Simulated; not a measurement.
**Density-of-states calculation, with input and output: GdSe (part 2 of 2)**

The same run, continued: GdSe (Fm-3m, 2 atoms in the cell); DFT PBE+U by linear response, scalar-relativistic, plane waves, PAW, spin-polarised; cutoff 420 eV, 8×8×8 k-mesh, Gaussian smearing of 0.05 eV, collinear spins. It belongs to a series of runs on one base structure; here: U by linear-response.

Geometry of the input (Å; fractional positions):
```
0.0000  2.8855  2.8855
2.8855  0.0000  2.8855
2.8855  2.8855  0.0000
Gd 0.5000  0.5000  0.5000
Se 0.0000  0.0000  0.0000
```

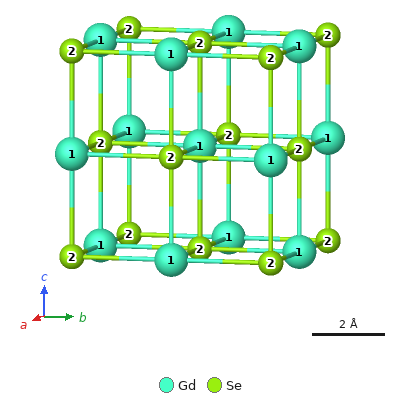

The input geometry (ball-and-stick view of the cell 4 times as large as that of the calculation, set on its symmetry axes, seen slightly off an axis; atoms are numbered from 1 in the order of the input).

Output, continued
```
SCF iter   1: F=—  HF=-14806.249589 eV  |F-HF|=—  |Δ(HF+E_count)|=         —  Δρ=2.18e-1 (↑2.18e-1 ↓1.30e-1)  dr2=5.47e1  dr2_m=4.21e0  M=5.291 μB ∫|m|=5.295 μB  β_m=0.30  ethr=1.00e-1  ⟨swp⟩=4.4  Hψ=3456  notcnv=0
preconditioner: auto → Kerker (q_TF=auto, 2.575 Å⁻¹)  [metal: Δε(μ)=0.001 eV  Ē_g=11.365 eV  σ=0.050 eV  W_gap=0.01  n_scr=14 (ndim 8)  ℏωp=25.1 eV  f_vac=0.000  D(μ)=40.00/eV (n_scr^D=1458)]
spin=Collinear: Kerker preconditioning applied to the charge; magnetization (m = ρ↑ − ρ↓) channel mixes plain (no charge-response kernel on spin).
SCF iter   2: F=—  HF=-14807.979119 eV  |F-HF|=—  |Δ(HF+E_count)|=    1.73e0  Δρ=2.52e-1 (↑6.29e-2 ↓2.52e-1)  dr2=1.38e1  dr2_m=1.03e1  M=7.000 μB ∫|m|=7.126 μB  β_m=1.00  ethr=1.00e-1  ⟨swp⟩=4.0  Hψ=3670  notcnv=0
iter 3 solved again at ethr=2.04e-3 eV; its pass at ethr=4.07e-2 eV (dr2=6.95e-1 eV) is discarded
SCF iter   3: F=—  HF=-14801.855904 eV  |F-HF|=—  |Δ(HF+E_count)|=    6.12e0  Δρ=5.32e-2 (↑2.62e-2 ↓5.32e-2)  dr2=6.95e-1  dr2_m=5.46e-1  M=6.750 μB ∫|m|=6.915 μB  β_m=1.00  ethr=2.04e-3  ⟨swp⟩=2.8  Hψ=6595  notcnv=0  defer=2
SCF iter   4: F=—  HF=-14802.980048 eV  |F-HF|=—  |Δ(HF+E_count)|=    1.12e0  Δρ=4.64e-2 (↑1.47e-2 ↓4.64e-2)  dr2=1.91e0  dr2_m=1.45e-1  M=6.246 μB ∫|m|=6.373 μB  β_m=0.30  ethr=2.04e-3  ⟨swp⟩=4.1  Hψ=4070  notcnv=0  defer=1
SCF iter   5: F=—  HF=-14804.218915 eV  |F-HF|=—  |Δ(HF+E_count)|=    1.24e0  Δρ=5.53e-2 (↑9.33e-3 ↓5.53e-2)  dr2=1.67e0  dr2_m=2.83e-1  M=7.008 μB ∫|m|=7.094 μB  β_m=1.00  ethr=2.04e-3  ⟨swp⟩=4.4  Hψ=4639  notcnv=0  defer=2
SCF iter   6: F=—  HF=-14804.229178 eV  |F-HF|=—  |Δ(HF+E_count)|=   1.03e-2  Δρ=1.80e-2 (↑1.75e-2 ↓1.80e-2)  dr2=5.72e-1  dr2_m=3.56e-4  M=6.929 μB ∫|m|=7.020 μB  β_m=0.30  ethr=2.04e-3  ⟨swp⟩=3.2  Hψ=3401  notcnv=0
SCF iter   7: F=—  HF=-14804.599398 eV  |F-HF|=—  |Δ(HF+E_count)|=   3.70e-1  Δρ=1.27e-2 (↑1.27e-2 ↓4.87e-3)  dr2=1.37e-1  dr2_m=9.36e-3  M=6.779 μB ∫|m|=6.909 μB  β_m=0.30  ethr=1.68e-3  ⟨swp⟩=2.0  Hψ=2900  notcnv=0
Mixer restart at iter 7: flushing history
spin-set hold released at iteration 7 (site moments contracting): the magnetisation degrees of freedom join the quasi-Newton model from the next iteration; the mixer history was flushed
SCF iter   8: F=—  HF=-14804.804317 eV  |F-HF|=—  |Δ(HF+E_count)|=   2.05e-1  Δρ=6.64e-3 (↑6.64e-3 ↓2.56e-3)  dr2=1.56e-2  dr2_m=8.51e-3  M=6.750 μB ∫|m|=6.873 μB  β_m=0.62  ethr=4.02e-4  ⟨swp⟩=3.8  Hψ=3463  notcnv=0
SCF iter   9: F=—  HF=-14805.132118 eV  |F-HF|=—  |Δ(HF+E_count)|=   3.28e-1  Δρ=2.23e-2 (↑1.01e-2 ↓2.23e-2)  dr2=4.35e-1  dr2_m=2.13e-2  M=6.965 μB ∫|m|=7.034 μB  β_m=0.46  ethr=4.58e-5  ⟨swp⟩=4.4  Hψ=4557  notcnv=0
SCF iter  10: F=—  HF=-14805.004875 eV  |F-HF|=—  |Δ(HF+E_count)|=   1.27e-1  Δρ=2.22e-3 (↑1.58e-3 ↓2.22e-3)  dr2=7.77e-3  dr2_m=1.25e-4  M=6.751 μB ∫|m|=6.883 μB  β_m=0.49  ethr=4.58e-5  ⟨swp⟩=4.2  Hψ=4468  notcnv=0
SCF iter  11: F=—  HF=-14805.003534 eV  |F-HF|=—  |Δ(HF+E_count)|=   1.34e-3  Δρ=8.25e-4 (↑8.25e-4 ↓5.49e-4)  dr2=8.53e-4  dr2_m=9.57e-5  M=6.750 μB ∫|m|=6.871 μB  β_m=0.74  ethr=2.29e-5  ⟨swp⟩=2.5  Hψ=2766  notcnv=0
SCF iter  12: F=—  HF=-14805.003731 eV  |F-HF|=—  |Δ(HF+E_count)|=   1.96e-4  Δρ=8.44e-4 (↑4.19e-4 ↓8.44e-4)  dr2=5.12e-4  dr2_m=3.08e-5  M=6.749 μB ∫|m|=6.862 μB  β_m=0.87  ethr=2.51e-6  ⟨swp⟩=3.9  Hψ=3587  notcnv=0
SCF iter  13: F=—  HF=-14805.003735 eV  |F-HF|=—  |Δ(HF+E_count)|=   4.50e-6  Δρ=4.46e-4 (↑1.98e-4 ↓4.46e-4)  dr2=1.36e-4  dr2_m=8.03e-6  M=6.749 μB ∫|m|=6.863 μB  β_m=0.94  ethr=1.51e-6  ⟨swp⟩=2.0  Hψ=2443  notcnv=0
SCF iter  14: F=—  HF=-14805.003715 eV  |F-HF|=—  |Δ(HF+E_count)|=   2.02e-5  Δρ=5.83e-5 (↑5.83e-5 ↓4.51e-5)  dr2=4.50e-6  dr2_m=3.99e-7  M=6.749 μB ∫|m|=6.865 μB  β_m=0.78  ethr=3.99e-7  ⟨swp⟩=3.8  Hψ=3129  notcnv=0
SCF iter  15: F=—  HF=-14805.003713 eV  |F-HF|=—  |Δ(HF+E_count)|=   1.55e-6  Δρ=4.67e-5 (↑3.66e-5 ↓4.67e-5)  dr2=3.83e-6  dr2_m=3.22e-8  M=6.749 μB ∫|m|=6.865 μB  β_m=0.89  ethr=1.32e-8  ⟨swp⟩=4.3  Hψ=3331  notcnv=0
SCF iter  16: F=—  HF=-14805.003713 eV  |F-HF|=—  |Δ(HF+E_count)|=   3.46e-7  Δρ=8.10e-6 (↑5.09e-6 ↓8.10e-6)  dr2=6.38e-8  dr2_m=8.59e-9  M=6.749 μB ∫|m|=6.864 μB  β_m=0.94  ethr=1.13e-8  ⟨swp⟩=2.7  Hψ=2508  notcnv=0
SCF iter  17: F=—  HF=-14805.003713 eV  |F-HF|=—  |Δ(HF+E_count)|=   4.49e-8  Δρ=5.90e-6 (↑5.90e-6 ↓2.82e-6)  dr2=3.55e-8  dr2_m=1.64e-9  M=6.749 μB ∫|m|=6.864 μB  β_m=0.97  ethr=1.88e-10  ⟨swp⟩=4.6  Hψ=3554  notcnv=0
SCF iter  18: F=—  HF=-14805.003713 eV  |F-HF|=—  |Δ(HF+E_count)|=  5.24e-10  Δρ=2.14e-6 (↑1.33e-6 ↓2.14e-6)  dr2=4.77e-9  dr2_m=1.30e-10  M=6.749 μB ∫|m|=6.864 μB  β_m=0.94  ethr=1.04e-10  ⟨swp⟩=2.4  Hψ=2472  notcnv=0
SCF iter  19: F=—  HF=-14805.003713 eV  |F-HF|=—  |Δ(HF+E_count)|=  1.33e-10  Δρ=2.22e-7 (↑1.68e-7 ↓2.22e-7)  dr2=4.87e-11  dr2_m=2.60e-12  M=6.749 μB ∫|m|=6.864 μB  β_m=0.97  ethr=1.40e-11  ⟨swp⟩=3.9  Hψ=3041  notcnv=0
SCF iter  20: F=—  HF=-14805.003713 eV  |F-HF|=—  |Δ(HF+E_count)|=  1.20e-10  Δρ=1.71e-7 (↑1.38e-7 ↓1.71e-7)  dr2=3.41e-11  dr2_m=1.96e-12  M=6.749 μB ∫|m|=6.864 μB  β_m=0.98  ethr=1.00e-12  ⟨swp⟩=4.2  Hψ=3184  notcnv=0
SCF iter  21: F=-14805.003713 eV  HF=-14805.003713 eV  |F-HF|=1.82e-12  |Δ(HF+E_count)|=  1.82e-12  Δρ=5.71e-8 (↑1.88e-8 ↓5.71e-8)  dr2=1.31e-12  dr2_m=3.19e-13  M=6.749 μB ∫|m|=6.864 μB  ethr=1.00e-12  ⟨swp⟩=2.0  Hψ=2442  notcnv=0
SCF 1 converged in 21 iterations: F = -14805.003713 eV  dr2 = 1.31e-12
  greatest PAW one-centre occupation: 1.000 electrons in one spin orbital (limit 2), on the Se atom at site 1 (counted from 0), in its partial waves of l = 2
LR-U reference ψ shed before the perturbed-orbit SCFs — 0.02 GiB of wavefunction and exchange-operator storage released
NSCF: frozen V_eff on 29 k-points
NSCF: frozen V_eff on 130 k-points
DFPT response loops at q = (0, 0, -0.5) (fractional): preconditioner auto → Kerker (q_TF=auto, 2.575 Å⁻¹) (partly filled bands, converged f_vac=0.000); β = 1.00, the filter's whole step (`scf.mixing.beta` (0.30) is not read by the response loops under this deck's `scf.mixing.preconditioner`; to damp them name `kerker` or `kerker_dos`, under which they read `scf.mixing.beta`, and type it under 1.00, their step now; both keys bind the ground state too); Broyden in place of MSR1
NSCF: frozen V_eff on 118 k-points
DFPT response loops at q = (0, -0.5, -0.5) (fractional): mixed as the last ones told, above
NSCF: frozen V_eff on 29 k-points
DFPT response loops at q = (0, 0, 0) (fractional): mixed as the last ones told, above
LR-U cycle 1: largest |computed − input| of the U and V asked for = 5.0204 eV
LR-U result after 1 cycle(s), on the 2×2×2 q mesh at shift [0, 0, 0]:
  orbit [0]: n₀ = 7.2685, χ₀ = -0.6705 eV⁻¹, χ = -0.1523 eV⁻¹, U = 5.020 eV (written back: yes)
  q = [0.0000, 0.0000, 0.0000], weight 0.1250: sites [0] shifted on 29 pairs of k-points with 33 bands, 7 passes, the loops' stops and last bands leave some 3.3e-5 eV⁻¹ in χ
  q = [0.0000, 0.0000, -0.5000], weight 0.5000: sites [0] shifted on 65 pairs of k-points with 33 bands, 8 passes, the loops' stops and last bands leave some 6.6e-5 eV⁻¹ in χ
  q = [0.0000, -0.5000, -0.5000], weight 0.3750: sites [0] shifted on 59 pairs of k-points with 33 bands, 9 passes, the loops' stops and last bands leave some 6.0e-5 eV⁻¹ in χ
SCF iter   1: F=—  HF=-14802.924542 eV  |F-HF|=—  |Δ(HF+E_count)|=         —  Δρ=2.18e-1 (↑2.18e-1 ↓1.59e-1)  dr2=8.07e0  dr2_m=1.49e1  M=6.557 μB ∫|m|=6.828 μB  β_m=1.00  ethr=3.10e-3  ⟨swp⟩=5.8  Hψ=5763  notcnv=0
preconditioner: auto → Kerker (q_TF=auto, 2.575 Å⁻¹)  [metal: Δε(μ)=0.004 eV  Ē_g=12.877 eV  σ=0.050 eV  W_gap=0.05  n_scr=14 (ndim 8)  ℏωp=25.1 eV  f_vac=0.000  D(μ)=22.80/eV (n_scr^D=644)]
spin=Collinear: Kerker preconditioning applied to the charge; magnetization (m = ρ↑ − ρ↓) channel mixes plain (no charge-response kernel on spin).
SCF iter   2: F=—  HF=-14800.905078 eV  |F-HF|=—  |Δ(HF+E_count)|=    2.02e0  Δρ=9.03e-2 (↑5.47e-2 ↓9.03e-2)  dr2=1.41e0  dr2_m=2.06e0  M=7.209 μB ∫|m|=7.350 μB  β_m=1.00  ethr=3.10e-3  ⟨swp⟩=3.4  Hψ=3455  notcnv=0  defer=52
preconditioner: auto → none  [insulator: Δε(μ)=0.213 eV  Ē_g=12.899 eV  σ=0.050 eV  W_gap=0.73  n_scr=14 (ndim 8)  ℏωp=25.1 eV  f_vac=0.000  D(μ)=1.71/eV (n_scr^D=14)  ε∞_Penn≈4.8]
SCF iter   3: F=—  HF=-14800.598106 eV  |F-HF|=—  |Δ(HF+E_count)|=   3.07e-1  Δρ=1.65e-2 (↑1.36e-2 ↓1.65e-2)  dr2=2.60e-1  dr2_m=8.60e-3  M=7.168 μB ∫|m|=7.280 μB  β_m=1.00  ethr=3.10e-3  ⟨swp⟩=2.6  Hψ=2848  notcnv=0  defer=59
SCF iter   4: F=—  HF=-14802.655359 eV  |F-HF|=—  |Δ(HF+E_count)|=    2.06e0  Δρ=6.63e-3 (↑6.63e-3 ↓5.91e-3)  dr2=3.11e-2  dr2_m=7.28e-4  M=7.153 μB ∫|m|=7.250 μB  β_m=1.00  ethr=7.65e-4  ⟨swp⟩=2.9  Hψ=3002  notcnv=0  defer=75
SCF iter   5: F=—  HF=-14803.702005 eV  |F-HF|=—  |Δ(HF+E_count)|=    1.05e0  Δρ=3.58e-3 (↑2.81e-3 ↓3.58e-3)  dr2=1.69e-2  dr2_m=6.12e-4  M=7.228 μB ∫|m|=7.308 μB  β_m=1.00  ethr=9.15e-5  ⟨swp⟩=3.2  Hψ=3200  notcnv=0  defer=76
SCF iter   6: F=—  HF=-14804.180446 eV  |F-HF|=—  |Δ(HF+E_count)|=   4.78e-1  Δρ=2.68e-3 (↑2.68e-3 ↓1.93e-3)  dr2=9.75e-3  dr2_m=1.87e-4  M=7.256 μB ∫|m|=7.332 μB  β_m=1.00  ethr=4.96e-5  ⟨swp⟩=2.4  Hψ=2508  notcnv=0  defer=76
SCF iter   7: F=—  HF=-14804.423166 eV  |F-HF|=—  |Δ(HF+E_count)|=   2.43e-1  Δρ=1.79e-3 (↑1.79e-3 ↓1.11e-3)  dr2=3.53e-3  dr2_m=9.12e-5  M=7.261 μB ∫|m|=7.339 μB  β_m=0.30  ethr=2.87e-5  ⟨swp⟩=2.3  Hψ=2321  notcnv=0  defer=72
Mixer restart at iter 7: flushing history
spin-set hold released at iteration 7 (site moments contracting): the magnetisation degrees of freedom join the quasi-Newton model from the next iteration; the mixer history was flushed
SCF iter   8: F=—  HF=-14804.541575 eV  |F-HF|=—  |Δ(HF+E_count)|=   1.18e-1  Δρ=1.01e-3 (↑1.01e-3 ↓5.41e-4)  dr2=4.49e-4  dr2_m=1.19e-4  M=7.261 μB ∫|m|=7.339 μB  β_m=0.65  ethr=1.04e-5  ⟨swp⟩=2.0  Hψ=2324  notcnv=0  defer=72
SCF iter   9: F=—  HF=-14804.664133 eV  |F-HF|=—  |Δ(HF+E_count)|=   1.23e-1  Δρ=2.38e-3 (↑2.38e-3 ↓8.90e-4)  dr2=5.92e-3  dr2_m=3.20e-4  M=7.262 μB ∫|m|=7.338 μB  β_m=0.51  ethr=1.32e-6  ⟨swp⟩=3.5  Hψ=3502  notcnv=0  defer=72
SCF iter  10: F=—  HF=-14804.661064 eV  |F-HF|=—  |Δ(HF+E_count)|=   3.07e-3  Δρ=4.46e-4 (↑4.46e-4 ↓3.25e-4)  dr2=1.14e-5  dr2_m=6.25e-5  M=7.262 μB ∫|m|=7.339 μB  β_m=0.67  ethr=1.32e-6  ⟨swp⟩=3.9  Hψ=3683  notcnv=0  defer=69
SCF iter  11: F=—  HF=-14804.661103 eV  |F-HF|=—  |Δ(HF+E_count)|=   3.87e-5  Δρ=1.46e-4 (↑1.46e-4 ↓1.36e-4)  dr2=1.22e-6  dr2_m=8.34e-6  M=7.262 μB ∫|m|=7.339 μB  β_m=0.84  ethr=3.34e-8  ⟨swp⟩=2.0  Hψ=2661  notcnv=0  defer=67
SCF iter  12: F=—  HF=-14804.661111 eV  |F-HF|=—  |Δ(HF+E_count)|=   8.44e-6  Δρ=5.47e-5 (↑5.47e-5 ↓3.69e-5)  dr2=5.20e-6  dr2_m=1.48e-7  M=7.262 μB ∫|m|=7.339 μB  β_m=0.65  ethr=3.60e-9  ⟨swp⟩=3.0  Hψ=2941  notcnv=0  defer=67
SCF iter  13: F=-14804.661109 eV  HF=-14804.661109 eV  |F-HF|=1.22e-8  |Δ(HF+E_count)|=   2.84e-6  Δρ=4.83e-6 (↑4.62e-6 ↓4.83e-6)  dr2=7.19e-10  dr2_m=9.08e-9  M=7.262 μB ∫|m|=7.339 μB  ethr=2.94e-10  ⟨swp⟩=11.6  Hψ=11842  notcnv=0
SCF 2 converged in 13 iterations: F = -14804.661109 eV  dr2 = 7.19e-10
SCF converged after 13 iterations
Magnetization: 7.2616 μB (20.6308 up, 13.3692 down)
Absolute magnetization: 7.3354 μB (∫|ρ↑−ρ↓|, with the PAW one-centre terms)
Spin contamination: 0.0100 ħ² per cell (⟨S²⟩ above its minimum at these occupations)
Per-site moments (μB) at R_I (Å): [(7.083824707349651, 1.19026889656125), (-0.034144362714924575, 1.19026889656125)]
Free energy (F): -14804.661109 eV
Harris-Foulkes:  -14804.661109 eV  (|F-HF|=1.22e-8)
Internal energy: -14804.659629 eV  (E = F + TS)
E sigma→0 (E₀):  -14804.660369 eV
Entropy (-TS):   -0.001480 eV (-0.740 meV/atom)
Fermi energy:    14.534180 eV
--- Per-component energies (eV) ---
  E_band       = -338.921312
  E_kinetic    = 527.917821
  E_local      = -4141.457646  (includes V_loc(G=0)·N_el)
  E_nonlocal   = -311.749717
  E_hartree    = 1920.484903
  E_xc         = -341.129620
  E_vxc        = -356.023930  (∫ρ·V_xc dr)
  E_hubbard    = 0.128877  (on-site DFT+U / exact-exchange correction)
  E_vhub       = -17.408331  (the Hubbard potential's part of the band-sum identity)
  E_paw        = -8358.153813  (= ΣΔE_a)
  E_vpaw       = 118.829814  (= ΣTr[D̂ρ^β])
  E_aug_tail   = -0.000609  (compensation charges beyond the density's cutoff)
  E_ewald      = -4100.699825
  E_smearing   = -0.001480  (= −TS)
  E_closure    = -0.000000  (closes the sum)
  Σ components = -14804.661109   (vs F -14804.661109, Δ=0.00e0)
--- Forces (eV/Å), atoms counted from 1 ---
  atom   1  Gd     0.00000000     0.00000000    -0.00000000
  atom   2  Se    -0.00000000     0.00000000     0.00000000
  max |Σ_I F_I| component: 5.69e-29 eV/Å
--- Stress (GPa, compression-positive) ---
        3.157473      -0.000000      -0.000000
        0.000000       3.157473       0.000000
        0.000000      -0.000000       3.157473
  P = ⅓ Tr σ = 3.1575 GPa (31.575 kbar)
--- Band table (eV; the first three rows and the last of 58) ---
  k-point 0 ↑: bands = ["-34.3969", "-34.3969", "-34.3858", "-34.3858", "-34.3858", "-31.8360", "-9.1525", "-9.1525", "-9.1525", "-0.5475", "5.8475", "5.8475", "5.8475", "5.9292", "5.9904", "5.9904", "5.9904", "11.7954", "11.7954", "11.7954", "14.0181", "14.0181", "14.0181", "14.8598", "14.8598"]
  k-point 1 ↑: bands = ["-34.3969", "-34.3969", "-34.3858", "-34.3858", "-34.3858", "-31.8340", "-9.2026", "-9.1555", "-9.1555", "-0.4001", "5.8511", "5.8610", "5.8610", "5.9346", "5.9825", "5.9825", "5.9907", "10.7847", "11.2354", "11.2354", "14.2302", "14.3174", "14.3174", "15.6685", "15.6685"]
  k-point 2 ↑: bands = ["-34.3970", "-34.3970", "-34.3857", "-34.3857", "-34.3857", "-31.8293", "-9.3195", "-9.1627", "-9.1627", "-0.0311", "5.8743", "5.8968", "5.8968", "5.9486", "5.9645", "5.9645", "5.9916", "9.2833", "10.3760", "10.3760", "14.5950", "15.0427", "15.0427", "17.3628", "17.3628"]
  k-point 28 ↓: bands = ["-34.4050", "-34.4044", "-34.3927", "-34.3927", "-34.3925", "-28.6825", "-7.0584", "-7.0584", "-7.0063", "0.2897", "9.4887", "9.9174", "9.9174", "15.3990", "15.3990", "16.2025", "16.2025", "16.2034", "16.2908", "16.3048", "16.6842", "16.6842", "17.5674", "18.3207", "18.8152"]
Occupation matrices written to [file]
--- Löwdin populations: 2 sites ---
  site symbol       q [e]    m [muB]
     0     Gd     17.8502     7.2954
     1     Se     16.0951    -0.0457
  spilling = 0.001608 (of n_electrons = 34.000000)
--- Occupation matrices: 1 shell (run DFT+U table (ortho-atomic); ε = 7.77e-4) ---
  Gd0 f_4F: site group Oh (m-3m)
  Gd0 f_4F up     Tr n = 6.9930  λ = 0.999 0.999 0.999 0.999 0.999 0.999 0.999  [7× z3 0.14 (T1u 0.43) T1u(0.43)]
  Gd0 f_4F dn     Tr n = 0.0447  λ = 0.003 0.004 0.004 0.004 0.010 0.010 0.010  [xyz 1.00 (A2u 1.00) A2u(1.00) | 3× z(x2-y2) 0.33 (T2u 1.00) T2u(1.00) | 3× z3 0.33 (T1u 1.00) T1u(1.00)]
  Tr n, λ and their labels are of the run-group-symmetrised matrices; stabiliser: 48 of 96 elements of G0×{1,Θ} (closed), max defect 3.9e-15 at τ = 1.6e-4
```

File populations.tsv
```
# site	symbol	l	j	q_up	q_dn
# orbitals = lowdin
# n_electrons = 34.000000
# spilling = 0.001608
0	Gd	0_5S	-	0.985295	0.987721
0	Gd	0_6S	-	0.209065	0.189858
0	Gd	1_5P	-	2.993092	2.991426
0	Gd	2_5D	-	1.392320	1.063685
0	Gd	3_4F	-	6.993019	0.044709
1	Se	0_4S	-	0.803766	0.805377
1	Se	1_4P	-	2.221286	2.265463
1	Se	2_3D	-	4.999648	4.999601
```

Results in brief

```json
{"quantity": "outcome", "value": "converged"}
{"quantity": "space group (tolerance 0.01 Å)", "value": "Fm-3m (225)"}
{"quantity": "electrons treated", "value": "34"}
{"quantity": "free energy", "value": "−14804.6611 eV"}
{"quantity": "Fermi energy", "value": "14.534 eV"}
{"quantity": "gap on the k-point mesh", "value": "none (metallic)"}
{"quantity": "net moment of the cell", "value": "7.26 μB"}
{"quantity": "integrated absolute moment", "value": "7.34 μB"}
{"quantity": "pressure", "value": "3.16 GPa"}
{"quantity": "largest force (length of the vector)", "value": "under 0.001 eV/Å"}
{"quantity": "hardware", "value": "4 threads of Intel Xeon (Granite Rapids), 64 GiB of memory available, shared host"}
{"quantity": "wall time", "value": "18 s (CPU time 58 s)"}
{"quantity": "peak memory", "value": "0.7 GiB"}
```

Remarks

The program warns: the SCF threshold is looser than advised for the printed stress. DFT+U on an f shell has many self-consistent states, and spin–orbit coupling is left out here.
